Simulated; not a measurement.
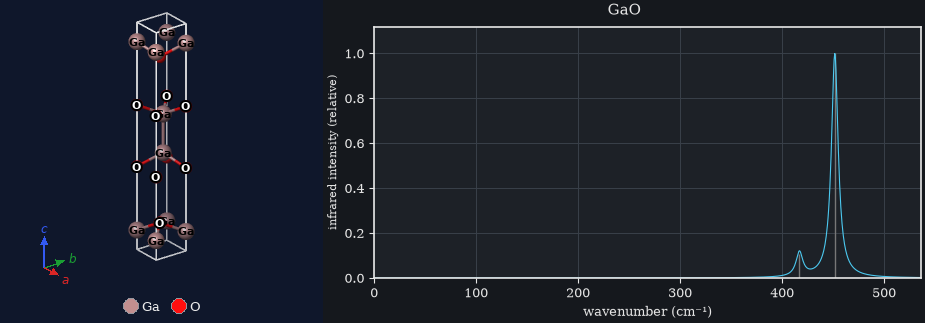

The figure shows the infrared spectrum of the zone-centre phonons for GaO, space group P-6m2 (No. 187) (cell built by us, not taken from a database). Lines are broadened by Lorentzians of 8 cm⁻¹ full width; the spectrum is scaled to its strongest line. These are zero-field (TO) frequencies; inactive modes don't show. The conventional cell is drawn beside the plot.

Structure:
```xyz
8
Lattice="3.1008 0.0000 0.0000 -1.5504 2.6854 0.0000 0.0000 0.0000 14.6629" Properties=species:S:1:pos:R:3 pbc="T T T"
Ga    0.0000    1.7903    6.0790
Ga    0.0000    1.7903    8.5839
Ga    0.0000    0.0000    1.2524
Ga    0.0000    0.0000   13.4105
O     1.5504    0.8951    1.9839
O     1.5504    0.8951   12.6790
O     0.0000    0.0000    5.3472
O     0.0000    0.0000    9.3157
```

Computed with an electronic-structure code: infrared-active and silent optical phonons at the zone centre of an insulator with atoms at rest in the given cell, intensity summed over the level, zero macroscopic field, imaginary frequencies are negative; PAW. Level: PBE, no spin polarisation.

| setting | value |
| --- | --- |
| wave cutoff | 420 eV |
| k mesh | 12×12×2 |
| occupations | fixed |
| pressure | 0 GPa |

### Which are the strongest infrared lines?

The strongest infrared line is at 451.7 cm⁻¹, followed by 417.0 (11 % of it).

Limits of the calculation: response not fully shown to be converged on the k mesh; weakly bound, no dispersion correction.

Time and hardware: a run of the PBE phonon calculation behind this needed 3.8 min (wall time) on 2 threads of Intel Xeon 6975P-C (Granite Rapids), with a peak memory of 2.2 GiB. Command: `dft run input.yaml --threads 2 --pin off --max-ram 6144MiB --backend cpu --events-out ev --progress --plain --runs-dir out`. The host was shared, and the program was a development build.
